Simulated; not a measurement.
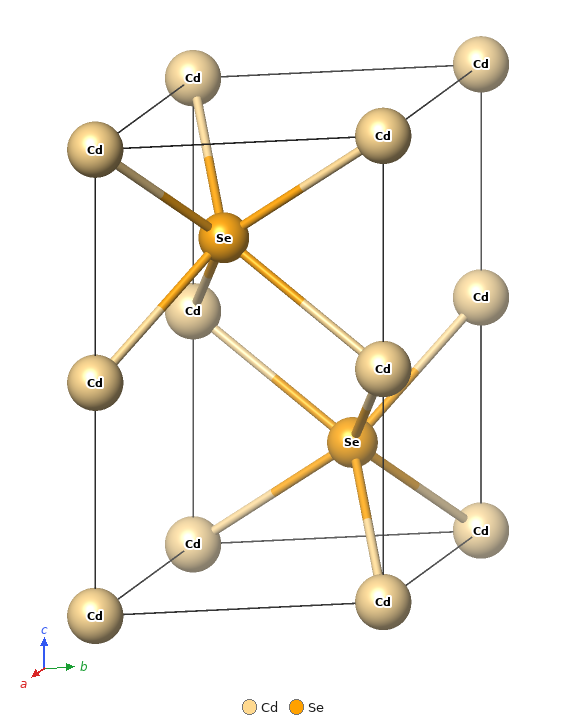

This ball-and-stick model is shown slightly off an axis. The frame is the conventional unit cell; atoms at its boundary are shown with their periodic copies. Cell: a = 4.06 Å, b = 4.06 Å, c = 6.70 Å, α = 90.00°, β = 90.00°, γ = 120.00°.

The structure comes from a structure type filled with these elements by a generator (whether the compound takes this form wasn't checked). Earlier steps of the study may have refined or changed the cell and positions. It was run through an electronic-structure code as a DFT input.

### In words:

The structure is one of CdSe. Its lattice is primitive hexagonal, its space group P6_3/mmc (No. 194). It belongs to the family called nickel arsenide (NiAs) type. In the cell are 2 Cd, 2 Se, which makes 2 formula units. Around each Cd lie six Se in an octahedral arrangement at about 2.9 Å. Each Se has six Cd in a distorted trigonal prismatic arrangement at about 2.9 Å. The bonds build a three-dimensional framework.

Computational set-up: unnamed code, DFT PBE, scalar-relativistic, plane waves, PAW, plane waves up to 420 eV, k-point mesh 12×12×8, Gaussian smearing of 0.1 eV, no spin polarisation.

### What does the calculation say: metal or gapped?

No gap: in this calculation bands cross the Fermi level.

### Give the Bader charge of each element.

Cd +0.78 e; Se -0.78 e.

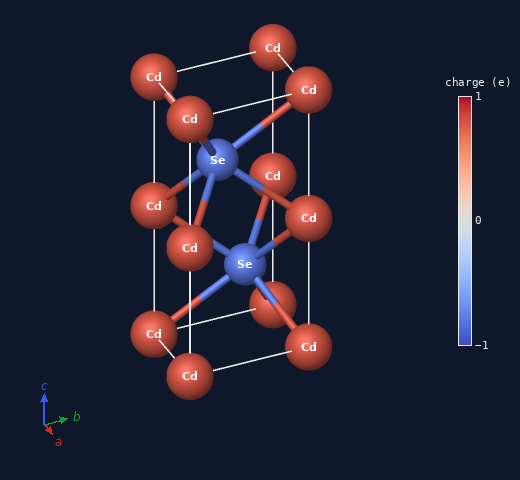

The atoms coloured by those charges. The run's cell of 4 atoms is drawn.

### Does this geometry sit at a stationary point of the energy?

Yes. All forces vanish to within 0.01 eV/Å. The pressure is 0.0 GPa, close to zero.

Cost: the PBE single point behind this (4 atoms in its input) took 35 s of wall time on one thread of Intel Xeon 6975P-C (Granite Rapids), with a peak memory of 0.76 GiB. Launch command: `dft run input.yaml --threads 1 --pin off --max-ram 2048MiB --backend cpu --events-out ev --progress --plain --runs-dir out`. The host was shared, and the program was a development build.
